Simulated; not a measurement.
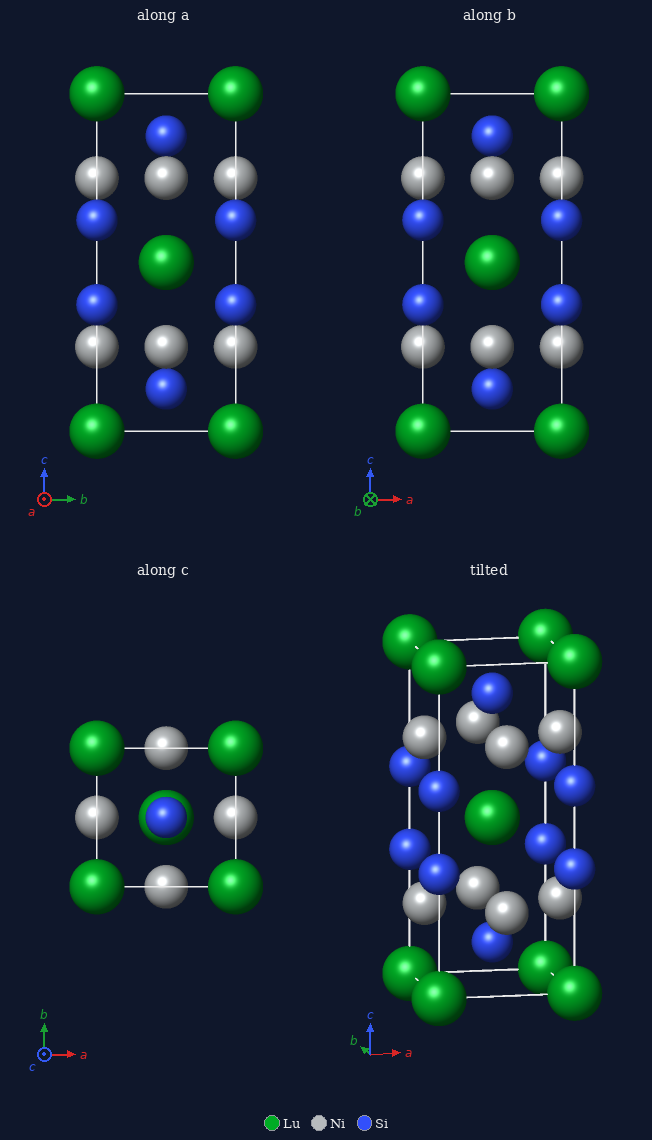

This spheres-only model is shown along the a axis, along the b axis, along the c axis and slightly off an axis. One conventional unit cell is outlined, and atoms on its boundary appear in each equivalent place.

Lattice parameters: a = 3.8832 Å, b = 3.8832 Å, c = 9.4523 Å, α = 90.000°, β = 90.000°, γ = 90.000°.

> Give the structure in the form of a CIF in P1 with every atom of the cell.

```cif
data_structure
_symmetry_space_group_name_H-M 'P 1'
_symmetry_Int_Tables_number 1
_cell_length_a 3.8832
_cell_length_b 3.8832
_cell_length_c 9.4523
_cell_angle_alpha 90.000
_cell_angle_beta 90.000
_cell_angle_gamma 90.000
_cell_volume 142.53
loop_
_atom_site_label
_atom_site_type_symbol
_atom_site_fract_x
_atom_site_fract_y
_atom_site_fract_z
_atom_site_occupancy
Lu1 Lu 0.0000 0.0000 0.0000 1
Ni1 Ni 0.5000 0.0000 0.7500 1
Ni2 Ni 0.0000 0.5000 0.7500 1
Si1 Si 0.5000 0.5000 0.8748 1
Si2 Si 0.0000 0.0000 0.6252 1
Lu2 Lu 0.5000 0.5000 0.5000 1
Ni3 Ni 0.0000 0.5000 0.2500 1
Ni4 Ni 0.5000 0.0000 0.2500 1
Si3 Si 0.0000 0.0000 0.3748 1
Si4 Si 0.5000 0.5000 0.1252 1
```

The structure comes from a structure type filled with these elements by a generator (whether the compound takes this form wasn't checked). Earlier steps of the study, as a rule a relaxation of our own, may have changed the cell and positions, so they can lie some per cent off the listed ones. It was run through an electronic-structure code as a DFT input.

Cost: the r2SCAN single point behind this (20 atoms in its input) took 2.3 s of wall time on 8 threads of AMD EPYC 9B45 (Zen 5), with a peak memory of 1.4 GiB. Command: `dft run input.yaml --threads 8 --pin off --max-ram 14336MiB --backend cpu --events-out ev --progress --plain --runs-dir out`. The host was shared with other jobs. The program was a development build.
